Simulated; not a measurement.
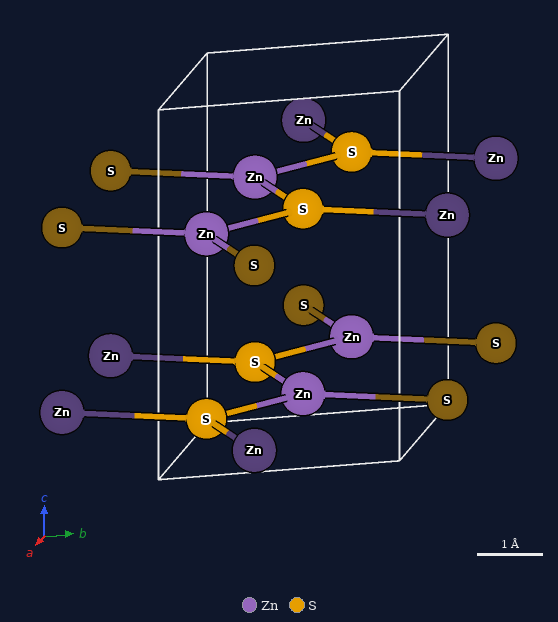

The structure (ball-and-stick view of the cell of the calculation, repeated 2 × 1 × 1, seen slightly off an axis; neighbours outside the cell are drawn fainter). Near neighbours in the crystal (not all of them lie inside the picture): Zn has 3 S at 2.28 Å; S has 3 Zn at 2.28 Å.

Wannier-function calculation of ZnS

ZnS (P6₃/mmc, 4 atoms in the cell), computed with maximally localised Wannier functions of PBE bands, plane waves, PAW, no spin polarisation.

The structure was built on a prototype by a generator. The geometry comes from this level: r2SCAN. It belongs to a series of runs on one base structure; here: anion s p.

Input file
```yaml
crystal:
  lattice:
    - [3.946372722, 0.0, 0.0]
    - [-1.973186361, 3.41765903, 0.0]
    - [0.0, 0.0, 5.8800538635]
  atoms:
    - { symbol: Zn, position: [0.3333333333, 0.6666666667, 0.25] }
    - { symbol: Zn, position: [0.6666666667, 0.3333333333, 0.75] }
    - { symbol: S, position: [0.6666666667, 0.3333333333, 0.25] }
    - { symbol: S, position: [0.3333333333, 0.6666666667, 0.75] }
kpoints:
  mp_grid: { grid: [6, 6, 4] }
  band_path:
    path:
      - [[0.0, 0.0, 0.0], [0.5, 2.572674873458e-17, -3.147622694732e-34], [0.3333333333333, 0.3333333333333, 3.228029273025e-34], [0.0, 0.0, 0.0], [-1.502016329878e-50, 1.854633201302e-50, 0.5], [0.5, 2.572674873458e-17, 0.5], [0.3333333333333, 0.3333333333333, 0.5], [-1.502016329878e-50, 1.854633201302e-50, 0.5]]
      - [[0.5, 2.572674873458e-17, 0.5], [0.5, 2.572674873458e-17, -3.147622694732e-34]]
      - [[0.3333333333333, 0.3333333333333, 0.5], [0.3333333333333, 0.3333333333333, 3.228029273025e-34]]
    npoints: 10
hamiltonian:
  xc: pbe
scf:
  occupations: { method: fixed }
  n_extra_bands: 6
output:
  forces: false
  stress: false
  eigenvalues: true
  wannier:
    kmesh: [6, 6, 4]
    projections: [{ species: S, l: s, shell: 3 }, { species: S, l: p, shell: 3 }]
    minimise: true
    write_hr: true
    conv_tol: 1.0e-08
    max_iter: 3000
  write_density: true
  write_potential: true
  elf: true
  volumetric_format: npy
```

File wannier.win
```
! dft wannier90 interface
! projections by site (counted from 0) and shell: 2 3S, 3 3S, 2 3P, 3 3P
! states of the run's bands (counted from 1): 1-2, 13-18
! their least projectability: 0.5893
num_bands = 8
num_wann  = 8
num_iter  = 2000
conv_tol = 1e-8
conv_window = 5
guiding_centres = true
write_hr = true

begin unit_cell_cart
Ang
        3.946372721968855                      0.0                      0.0
      -1.9731863609844276        3.417659030026972                      0.0
                      0.0                      0.0             5.8800538635
end unit_cell_cart

begin atoms_frac
Zn        0.3333333333333333       0.6666666666666666                     0.25
Zn        0.6666666666666666       0.3333333333333333                     0.75
S         0.6666666666666666       0.3333333333333333                     0.25
S         0.3333333333333333       0.6666666666666666                     0.75
end atoms_frac

mp_grid = 6 6 4
```

Command:
```bash
dft run input.yaml --threads 4 --pin off --max-ram 3686MiB --backend cpu --events-out ev --progress --plain --runs-dir out
```

What the program printed
```
scf.n_extra_bands = 6 over 18 filled bands (N_el = 36.0): the run solves 24 bands
Engine: dft, x86_64-unknown-linux-gnu
Pseudopotentials: kind: paw
Pseudopotential: Zn, paw, valence charge 12, recommended cutoff 420 eV (normal), Zn.paw
Pseudopotential: S, paw, valence charge 6, recommended cutoff 420 eV (normal), S.paw
Functional definition: PBE
  parameter kappa = 0.804
  parameter beta = 0.06672455060314922
  exchange = pbe_x(kappa = kappa, mu = beta*pi^2/3)
  correlation = pbe_c(beta = beta)
Crystal: 4 atoms, lattice volume = 79.306 Å³
Basis set: ecut = 420 eV, 1567 PW (Γ)
Bands: 24, of which v1, the nominal top of the filled ones, is band 18 counted from 1 (17 counted from 0)
Symmetry: 24 space group operations
Space group: P63/mmc (ITA 194), of the structure as read, at distance tolerance 4.3e-5 Å
k-points: 21 of 144
Non-local potential: Zn, projectors of the file, l = 0: 2, l = 1: 2, l = 2: 3, l = 3: 1
Non-local potential: S, projectors of the file, l = 0: 2, l = 1: 2, l = 2: 2
PAW form: soft (Blöchl's): semilocal exchange-correlation on the pseudo side does not see the compensation charge
PAW one-centre angular grid: Zn, 590 points (default); XC on 64 Gauss nodes
PAW one-centre angular grid: S, 110 points (default); XC on 64 Gauss nodes
Initial density: superposition of atomic densities (neutral atoms: chi_scale 0, normalization atom), corrected by the library's trained network
Initial wavefunctions: pseudopotential atomic-orbital guess
Functional: x = pbe(κ = 0.804, μ = 0.2195149727645171), c = pbe(β = 0.06672455060314922)
SCF iter   1: F=—  HF=-8444.777733 eV  |F-HF|=—  |Δ(HF+E_count)|=         —  Δρ=1.25e-3  dr2=7.39e-4  ethr=1.77e-3  ⟨swp⟩=5.0  Hψ=2099  notcnv=0  defer=82
preconditioner: auto → Resta (q_TF=auto, 2.392 Å⁻¹)  ε∞=5.9  [insulator: Δε(μ)=1.447 eV  Ē_g=11.337 eV  n_scr=22 (ndim 8)  ℏωp=25.0 eV  f_vac=0.057  ε∞_Penn≈5.9]
SCF iter   2: F=—  HF=-8444.778179 eV  |F-HF|=—  |Δ(HF+E_count)|=   4.46e-4  Δρ=5.08e-4  dr2=1.08e-4  ethr=2.05e-6  ⟨swp⟩=2.0  Hψ=1079  notcnv=0  defer=84
SCF iter   3: F=—  HF=-8444.778365 eV  |F-HF|=—  |Δ(HF+E_count)|=   1.86e-4  Δρ=3.42e-4  dr2=5.83e-5  ethr=3.01e-7  ⟨swp⟩=2.0  Hψ=817  notcnv=0  defer=84
SCF iter   4: F=—  HF=-8444.778432 eV  |F-HF|=—  |Δ(HF+E_count)|=   6.74e-5  Δρ=9.76e-5  dr2=4.07e-6  ethr=1.62e-7  ⟨swp⟩=2.0  Hψ=827  notcnv=0  defer=59
SCF iter   5: F=—  HF=-8444.778436 eV  |F-HF|=—  |Δ(HF+E_count)|=   3.58e-6  Δρ=3.65e-5  dr2=9.51e-7  ethr=1.13e-8  ⟨swp⟩=2.0  Hψ=758  notcnv=0  defer=64
SCF iter   6: F=-8444.778438 eV  HF=-8444.778438 eV  |F-HF|=7.87e-8  |Δ(HF+E_count)|=   2.18e-6  Δρ=7.30e-6  dr2=4.24e-8  ethr=2.78e-10  ⟨swp⟩=5.8  Hψ=2310  notcnv=0
SCF 1 converged in 6 iterations: F = -8444.778438 eV  dr2 = 4.24e-8
  greatest PAW one-centre occupation: 0.985 electrons in one spin orbital (limit 2), on the Zn atom at site 1 (counted from 0), in its partial waves of l = 2
```

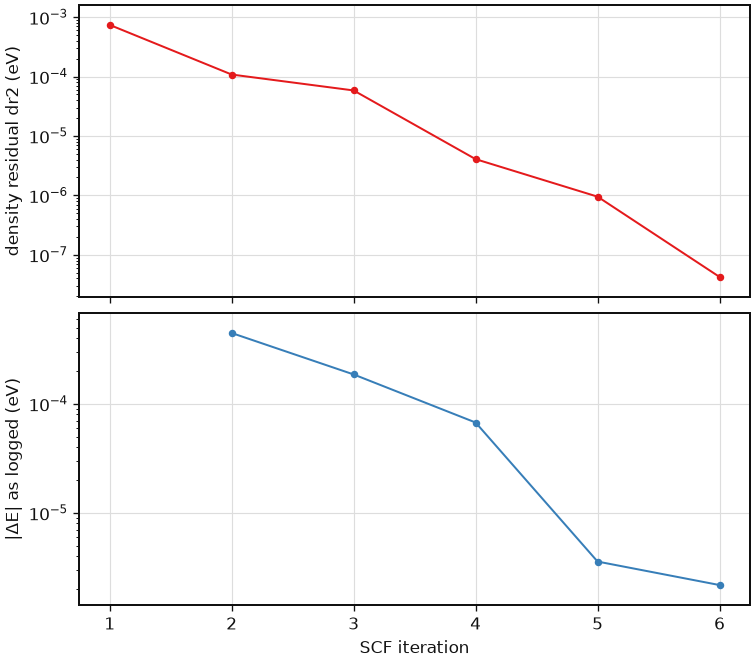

Convergence of the self-consistent field: density residual dr2 and size of the energy change against the SCF iteration. The residual falls at every step.

```
NSCF: frozen V_eff on 93 k-points
NSCF: frozen V_eff on 25 k-points
the Wannier pass solved 25 of the 144 points of its mesh, and has the states at the others by symmetry: states obtained by the crystal's operations at points that were solved too leave a residual of 1.58e-13 eV (read by the count's bands and the next), within 5.56e-6 eV
SCF converged after 6 iterations
Free energy (F): -8444.778438 eV
Harris-Foulkes:  -8444.778438 eV  (|F-HF|=7.87e-8)
Internal energy: -8444.778438 eV  (E = F + TS)
E sigma→0 (E₀):  -8444.778438 eV
Fermi energy:    5.892426 eV
--- Per-component energies (eV) ---
  E_band       = 6.931676
  E_kinetic    = 476.722180
  E_local      = -4089.319491  (includes V_loc(G=0)·N_el)
  E_nonlocal   = 1286.482221
  E_hartree    = 1708.986410
  E_xc         = -468.407921
  E_vxc        = -278.568329  (∫ρ·V_xc dr)
  E_paw        = -4858.029202  (= ΣΔE_a)
  E_vpaw       = -806.358360  (= ΣTr[D̂ρ^β])
  E_aug_tail   = -0.000752  (compensation charges beyond the density's cutoff)
  E_ewald      = -2501.211884
  E_smearing   = -0.000000  (= −TS)
  E_closure    = -0.000000  (closes the sum)
  Σ components = -8444.778438   (vs F -8444.778438, Δ=0.00e0)
--- Band table (eV; the first three rows and the last of 21) ---
  k-point 0: bands = ["-7.3669", "-6.3468", "-0.8440", "-0.8440", "-0.8133", "-0.8133", "-0.2916", "-0.2708", "-0.2708", "-0.1685", "-0.1685", "0.1547", "1.5226", "4.6927", "4.6927", "5.4593", "5.4593", "5.8924", "7.3336", "7.8674", "11.5707", "11.5707", "12.8045", "12.8045"]
  k-point 1: bands = ["-7.2347", "-6.5160", "-0.8438", "-0.8438", "-0.8226", "-0.8226", "-0.3094", "-0.2515", "-0.2515", "-0.1797", "-0.1797", "-0.1090", "2.2476", "4.8021", "4.8021", "4.9724", "5.3454", "5.3454", "7.6713", "8.6652", "11.6022", "11.6022", "12.4464", "12.4464"]
  k-point 2: bands = ["-6.8938", "-6.8938", "-0.8376", "-0.8376", "-0.8376", "-0.8376", "-0.2987", "-0.2987", "-0.2117", "-0.2117", "-0.2117", "-0.2117", "3.5776", "3.5776", "5.0713", "5.0713", "5.0713", "5.0713", "8.5619", "8.5619", "11.8816", "11.8816", "11.8816", "11.8816"]
  k-point 20: bands = ["-6.1597", "-6.1597", "-0.5894", "-0.5894", "-0.4935", "-0.4935", "-0.4423", "-0.4423", "-0.2809", "-0.2809", "0.0638", "0.0638", "0.9880", "0.9880", "2.2743", "2.2743", "5.4916", "5.4916", "10.2514", "10.2514", "12.2124", "12.2124", "12.9830", "12.9830"]
Wannier search: line search 1 of at most 3000: gauge-dependent spread (as the search counts it) 3.0319423 Å², largest recent change 6.1e-1 Å² and fall left 6.2e-3 Å² against conv_tol 1.0e-8 Å², 0 stops escaped
```

File v_z.tsv
```
# z_ang	v_es[eV]	v_tot[eV]
# format = dft-planar-average/11
# xc	pbe
# density_cutoff_ev	1680
# datasets	Zn=:simpson_from_first_knot:soft	S=:simpson_from_first_knot:soft
# lattice	3.946372722	0.000000000	0.000000000
# lattice	-1.973186361	3.417659030	0.000000000
# lattice	0.000000000	0.000000000	5.880053863
# sites	4
# site	30	0.000000000	2.278439353	1.470013466
# site	30	1.973186361	1.139219677	4.410040398
# site	16	1.973186361	1.139219677	1.470013466
# site	16	0.000000000	2.278439353	4.410040398
0.000000	9.940250e0	3.694490e0
0.147001	9.802312e0	3.403729e0
0.294003	9.360280e0	2.628230e0
0.441004	8.575476e0	1.168177e0
0.588005	7.098505e0	-1.251163e0
0.735007	4.617924e0	-4.733220e0
0.882008	1.542104e0	-8.901239e0
1.029009	-1.361037e0	-1.289114e1
1.176011	-3.524516e0	-1.603457e1
1.323012	-4.790378e0	-1.797445e1
1.470013	-5.201674e0	-1.862808e1
1.617015	-4.790378e0	-1.797445e1
1.764016	-3.524516e0	-1.603457e1
1.911018	-1.361037e0	-1.289114e1
2.058019	1.542104e0	-8.901239e0
2.205020	4.617924e0	-4.733220e0
2.352022	7.098505e0	-1.251163e0
2.499023	8.575476e0	1.168177e0
2.646024	9.360280e0	2.628230e0
2.793026	9.802312e0	3.403729e0
2.940027	9.940250e0	3.694490e0
3.087028	9.802312e0	3.403729e0
3.234030	9.360280e0	2.628230e0
3.381031	8.575476e0	1.168177e0
3.528032	7.098505e0	-1.251163e0
3.675034	4.617924e0	-4.733220e0
3.822035	1.542104e0	-8.901239e0
3.969036	-1.361037e0	-1.289114e1
4.116038	-3.524516e0	-1.603457e1
4.263039	-4.790378e0	-1.797445e1
4.410040	-5.201674e0	-1.862808e1
4.557042	-4.790378e0	-1.797445e1
4.704043	-3.524516e0	-1.603457e1
4.851044	-1.361037e0	-1.289114e1
4.998046	1.542104e0	-8.901239e0
5.145047	4.617924e0	-4.733220e0
5.292048	7.098505e0	-1.251163e0
5.439050	8.575476e0	1.168177e0
5.586051	9.360280e0	2.628230e0
5.733053	9.802312e0	3.403729e0
```

File wannier.spreads.toml
```
omega_i_ang2 = 17.185912297588004
omega_d_ang2 = 0.029773475644135263
omega_od_ang2 = 1.237740940660875
omega_total_ang2 = 18.453426713893016
least_projectability = 0.589313991548348
b_vectors_match_mmn = true
n_iter = 31
converged = true
rejected_fitted_steps = 1

[[wannier]]
r = [-0.00000024450826517875144, 2.2784393613112153, 3.993022309582296]
spread = 2.188601923721933

[[wannier]]
r = [1.9731865187949873, 1.1392195955464477, 1.05299543992604]
spread = 2.188602098898471

[[wannier]]
r = [-0.5080262341551852, 1.9851302560856803, 4.5458818495619004]
spread = 2.3460369214603425

[[wannier]]
r = [1.9731863615695648, 0.5526013964441483, 1.605854722498179]
spread = 2.3460370277929457

[[wannier]]
r = [2.4812126767935205, 1.4325288270005272, 1.6058547344700616]
spread = 2.3460370487305813

[[wannier]]
r = [1.4651598733765052, 1.432528895583447, 1.6058544021129972]
spread = 2.3460371862119827

[[wannier]]
r = [0.000000007895210907040898, 2.8650576634186384, 4.545881560185729]
spread = 2.3460372398336276

[[wannier]]
r = [0.5080264966345276, 1.9851301374620614, 4.545881307328187]
spread = 2.3460372672428775

[[curvature_check]]
after_line_search = 11
omega_tilde_before_ang2 = 2.417867647146919
krylov_steps = 37
lowest_ritz_value_ang2 = -2.086016189270978
residual_ang2 = 6.630893819810376e-18
settled = true
first_negative_step = 3
curvature_along_ang2 = -1.3338283423647626
angle_rad = 0.8876690809182326
omega_tilde_after_ang2 = 2.0065610781015906
outcome = "escaped"

[[curvature_check]]
after_line_search = 31
omega_tilde_before_ang2 = 1.2675144163050103
krylov_steps = 35
lowest_ritz_value_ang2 = 0.3958760351097806
residual_ang2 = 4.733999193101508e-9
settled = true
outcome = "no-negative-curvature"
```

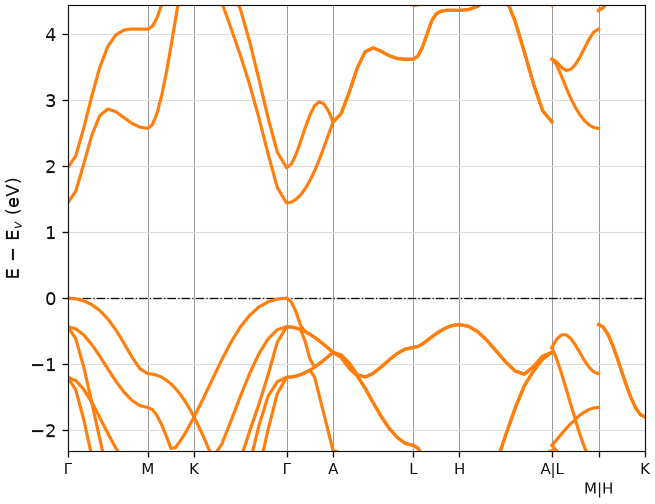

Band structure along Γ–M–K–Γ–A–L–H–A|L–M|H–K, with energies from the valence-band top. There is a gap of 1.44 eV on this path, direct, at Γ.

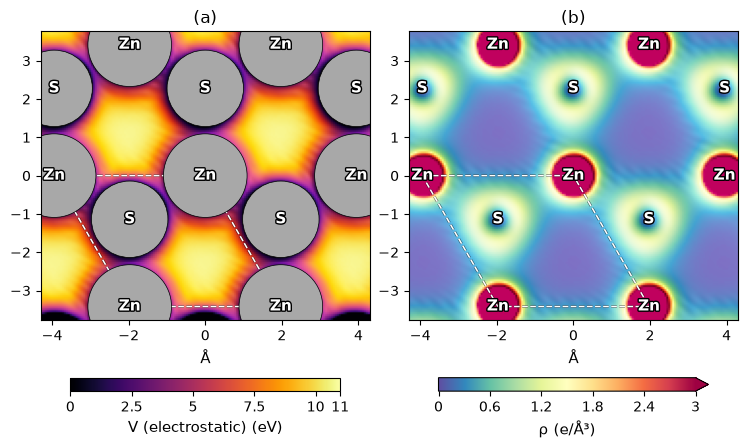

(a) electrostatic potential (local pseudopotential plus Hartree) felt by an electron; (b) valence charge density (pseudo) on the (001) plane of the conventional cell. Grey discs, where drawn, cover atomic cores. The plane passes through Zn and S nuclei. Zn–S (2.28 Å): ρ is about 0.56 e/Å³ halfway. Away from the nuclei the density in this plane falls to 0.02 e/Å³ at its lowest. Outside the cores the potential energy rises away from the atoms and is highest about 2.3 Å from the nearest atoms; outside the discs it spans about 10 eV, and its zero is arbitrary. The fields are those of the smooth PAW valence density.

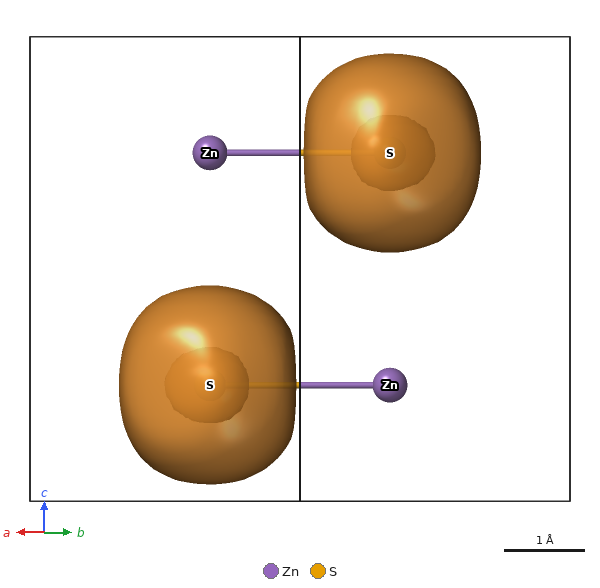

Isosurface of the ELF at 0.65 (orange), seen along [110]. Core shells and regions of very low density are left out. Sticks mark near contacts. The outline is the cell set on symmetry axes. Values along some short contacts: Zn–S (2.28 Å): the ELF is about 0.55 at the midpoint.

Results in brief

| quantity | value |
| --- | --- |
| outcome | converged |
| space group (tolerance 0.01 Å) | P6₃/mmc (194) |
| electrons treated | 36 |
| free energy | −8444.7784 eV |
| total spread of the Wannier functions | 18.453 Å² |
| Fermi energy | 5.892 eV |
| gap on the k-point mesh | 1.44 eV |
| hardware | 4 threads of AMD EPYC (Zen 3), 189 GiB of memory available, shared host |
| wall time | 7.8 s (CPU time 21 s) |
| peak memory | 0.39 GiB |
